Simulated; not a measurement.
La₄Bi₄S₈O₃F

The calculation's input:

```
crystal:
  lattice:
    - [4.0221919239, 0.0, 0.0]
    - [0.0, 4.0221919239, 0.0]
    - [0.0, 0.0, 26.9967279284]
  atoms:
    - { symbol: La, position: [0.5, 0.0, 0.3018868951] }
    - { symbol: La, position: [0.5, 0.0, 0.7958233175] }
    - { symbol: La, position: [0.0, 0.5, 0.1981131049] }
    - { symbol: La, position: [0.0, 0.5, 0.7041766825] }
    - { symbol: Bi, position: [0.0, 0.5, 0.4375523584] }
    - { symbol: Bi, position: [0.0, 0.5, 0.9402592729] }
    - { symbol: Bi, position: [0.5, 0.0, 0.0624476416] }
    - { symbol: Bi, position: [0.5, 0.0, 0.5597407271] }
    - { symbol: S, position: [0.5, 0.0, 0.4348670579] }
    - { symbol: S, position: [0.5, 0.0, 0.9511299853] }
    - { symbol: S, position: [0.0, 0.5, 0.0651329421] }
    - { symbol: S, position: [0.0, 0.5, 0.5488700147] }
    - { symbol: S, position: [0.0, 0.5, 0.3402592627] }
    - { symbol: S, position: [0.0, 0.5, 0.8477494903] }
    - { symbol: S, position: [0.5, 0.0, 0.1597407373] }
    - { symbol: S, position: [0.5, 0.0, 0.6522505097] }
    - { symbol: F, position: [0.0, 0.0, 0.25] }
    - { symbol: O, position: [0.0, 0.0, 0.75] }
    - { symbol: O, position: [0.5, 0.5, 0.25] }
    - { symbol: O, position: [0.5, 0.5, 0.75] }
basis:
  ecutwfc: 420
kpoints:
  mp_grid: { grid: [10, 10, 2] }
  band_path: { path: [[0.0, 0.0, 0.0], [0.05, 0.0, 0.0]], npoints: 1 }
hamiltonian:
  xc: pbesol
scf:
  occupations: { method: gaussian, width: 0.1 }
  n_extra_bands: 13
output:
  forces: true
  stress: true
  eigenvalues: true
  write_density: true
  write_potential: true
  elf: true
  volumetric_format: npy
```

Launched as:

```sh
dft run input.yaml --threads 4 --pin off --max-ram 10240MiB --backend cpu --events-out ev --progress --plain --runs-dir out
```

Below, planes, directions and counts refer to the conventional cell (a = 4.02 Å, b = 4.02 Å, c = 27.00 Å, α = 90.00°, β = 90.00°, γ = 90.00°).

Space group P-4m2; a generated structure, not necessarily the stable one; computed without spin polarisation.

Level of theory: DFT PBEsol, scalar-relativistic, plane waves, PAW.

### What will maps of the valence pseudo-density and electron localisation function show?

La–O (2.36 Å): ρ is about 0.52 e/Å³ halfway; the ELF is about 0.30 at the midpoint: no localised pair shows between them.
La–F (2.45 Å): ρ is about 0.39 e/Å³ halfway, with its minimum of 0.33 e/Å³ about 1.3 Å from La; the ELF is about 0.20 at the midpoint and 0.10 at its lowest between the atoms (no localised pair shows between them).
Bi–S (2.50 Å): the density is about 0.56 e/Å³ at the midpoint; the ELF peaks at about 0.80 in the valence shell of S, 0.8 Å from its nucleus, and is about 0.45 at the midpoint.
Bi–S (2.63 Å): ρ is about 0.44 e/Å³ halfway; the ELF peaks at about 0.85 in the valence shell of S, 0.9 Å from its nucleus, and drops to about 0.30 between the two atoms.

### Metal or insulator at this level of theory?

It has no gap at the Fermi level at this level of theory.

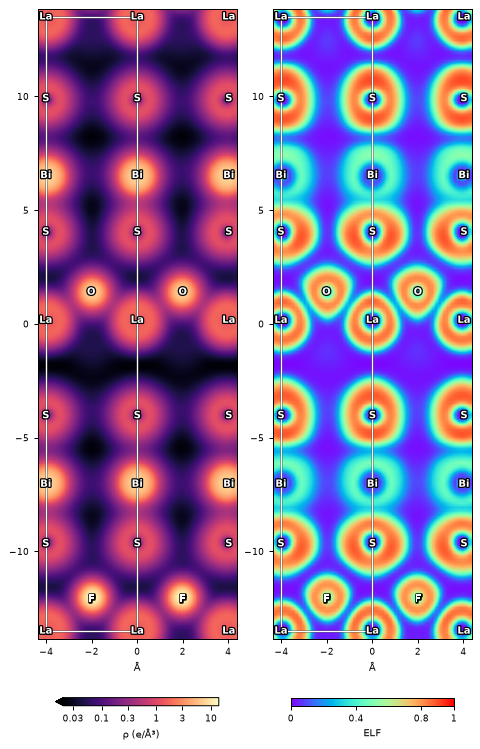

Computed valence pseudo-density and electron localisation function on the (100) plane of the conventional cell, in this order. 

In a PAW calculation such maps are meaningful between the atoms, not at the nuclei.

The run behind this (20 atoms in its input) took 2 min of wall time on 4 threads of Intel Xeon at 2.7 GHz, with a peak memory of 2 GiB. The host was shared, and the program was a development build.
